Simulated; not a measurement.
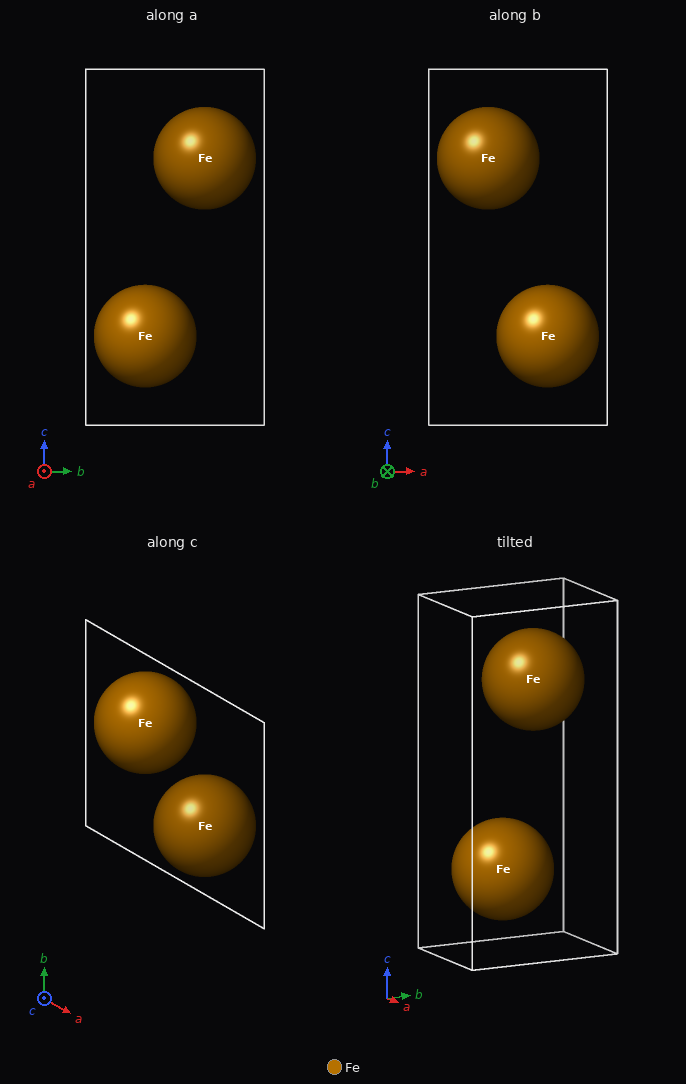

The crystal in a spheres-only representation, seen along the a axis, along the b axis, along the c axis and slightly off an axis. The lines enclose the conventional unit cell; boundary atoms appear with their images.

Lattice parameters: a = 2.541 Å, b = 2.541 Å, c = 4.387 Å, α = 90.00°, β = 90.00°, γ = 120.00°.

> From the views, write a table of Wyckoff sites.

Space group P6_3/mmc (No. 194).
```json
{"atom": "Fe", "site": "2d", "x": "0.3333", "y": "0.6667", "z": "0.7500"}
```

The initial geometry was a structure type filled with this element by a generator (whether the element takes this form wasn't checked). The cell was then set to another volume. It was relaxed at fixed volume with DFT r2SCAN, scalar-relativistic, plane waves, PAW.

Run time: the r2SCAN fixed-volume relaxation behind this (2 atoms in its input) took 27 s (wall time) on 2 threads (processor not recorded). The program was a development build.
